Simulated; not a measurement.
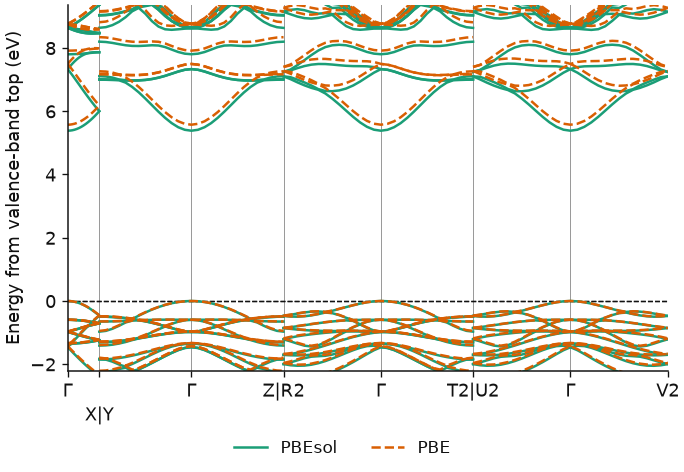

Band structures of LiCl, space group P-1, 8 atoms in the cell, by two methods on the same cell. Each is counted from its own valence-band top.

What changes from one method to the other?

PBEsol gives a gap of 5.38 eV along the path and PBE gives a gap of 5.57 eV along the path. Over the top 3 filled bands the two differ by 0.01 eV on average.

Settings. PBEsol: DFT PBEsol, scalar-relativistic, plane waves, PAW, no spin polarisation, 6×6×2 k mesh, 420 eV cutoff, Gaussian smearing of 0.02 eV. PBE: DFT PBE, scalar-relativistic, plane waves, PAW, no spin polarisation, 6×6×2 k mesh, 420 eV cutoff.

The structure is an invented one, so it need not be a known or stable phase.

Wall time of the runs with 8 atoms in the input: PBE single point, 97 s; PBEsol single point, 1.7 min. They ran on one thread of Arm Neoverse V1. This isn't a like-for-like benchmark. The hosts were shared, and the program was a development build.
